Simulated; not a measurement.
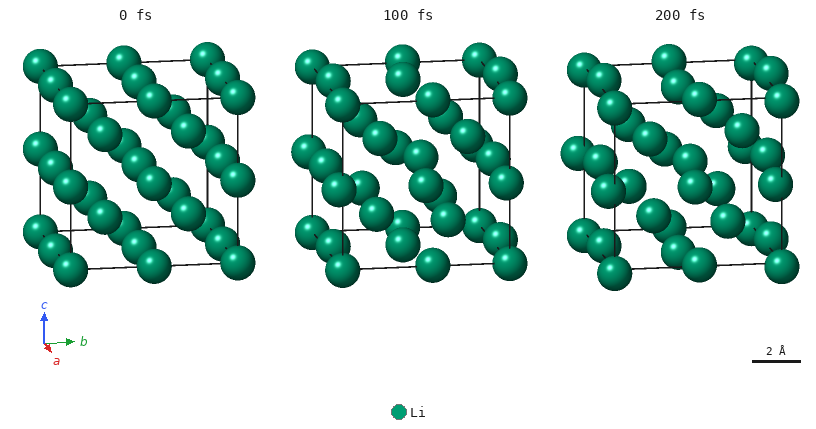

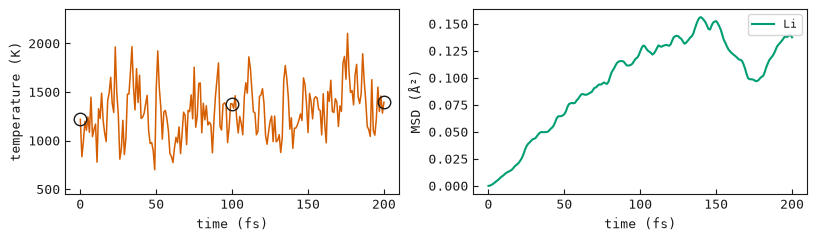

First-principles dynamics of a 16-atom cell of Li, 200 fs long. The cell was cut from the bcc crystal. Frames and the history of the run. A spheres-only model of the simulation cell, seen slightly off an axis.

The calculation used DFT PBEsol, scalar-relativistic, plane waves, PAW. Set-up: plane-wave cutoff 420 eV; k-point mesh 2 × 2 × 2; Fermi-Dirac smearing 0.11 eV; low-accuracy preset; volume 1.05 times that of the reference cell; Langevin thermostat (NVT); set temperature 1300 K; time step 1 fs; friction 0.5 per fs.

The input:
```yaml
accuracy: low
crystal:
  lattice:
    - [7.094447, 0.0, 0.0]
    - [0.0, 7.094447, 0.0]
    - [0.0, 0.0, 7.094447]
  atoms:
    - { symbol: Li, position: [0.0, 0.0, 0.0] }
    - { symbol: Li, position: [0.5, 0.0, 0.0] }
    - { symbol: Li, position: [0.0, 0.5, 0.0] }
    - { symbol: Li, position: [0.0, 0.0, 0.5] }
    - { symbol: Li, position: [0.25, 0.25, 0.25] }
    - { symbol: Li, position: [0.5, 0.5, 0.0] }
    - { symbol: Li, position: [0.5, 0.0, 0.5] }
    - { symbol: Li, position: [0.75, 0.25, 0.25] }
    - { symbol: Li, position: [0.0, 0.5, 0.5] }
    - { symbol: Li, position: [0.25, 0.75, 0.25] }
    - { symbol: Li, position: [0.25, 0.25, 0.75] }
    - { symbol: Li, position: [0.5, 0.5, 0.5] }
    - { symbol: Li, position: [0.75, 0.75, 0.25] }
    - { symbol: Li, position: [0.75, 0.25, 0.75] }
    - { symbol: Li, position: [0.25, 0.75, 0.75] }
    - { symbol: Li, position: [0.75, 0.75, 0.75] }
basis:
  ecutwfc: 420.0
kpoints:
  mp_grid: { grid: [2, 2, 2] }
hamiltonian:
  xc: pbesol
scf:
  occupations: { method: fermi_dirac, width: 0.11 }
  lower_state_search: "off"
  max_iter: 57
md:
  timestep: 1
  n_steps: 200
  ensemble: nvt_langevin
  temperature: 1300.0
  initial_velocities: maxwell_boltzmann
  seed: 711023
  friction: 0.5
```

Command:
```bash
dft run input.yaml --threads 1 --pin off --max-ram 3072MiB --backend cpu --events-out ev --progress --plain --runs-dir out
```

### What do the frames and curves show?

Over the second half the temperature averages 1352 K (spread ±245 K). The potential energy still changes at the end, so equilibrium isn't shown. The potential energy in the second half lies on average 67.6 meV per atom above the first frame. In the second half of the run the atoms are, in the root-mean-square, this far from where they began (common drift taken out): Li 0.36 Å. That is small against the typical shortest distance between atoms in the first frame, about 3.1 Å: the atoms vibrate about their sites and the arrangement holds. The friction is so strong that the slow modes are overdamped, and the motion no longer resembles free dynamics.

Limits of the set-up: the k-point mesh may be coarse for a cell with partly filled bands; the program's low-accuracy preset was used.

Run time: the PBEsol dynamics run behind this (16 atoms in its input) took 12 min on one thread of Arm Neoverse V1, with a peak memory of 0.51 GiB. The host was shared with other jobs. The program was a development build.
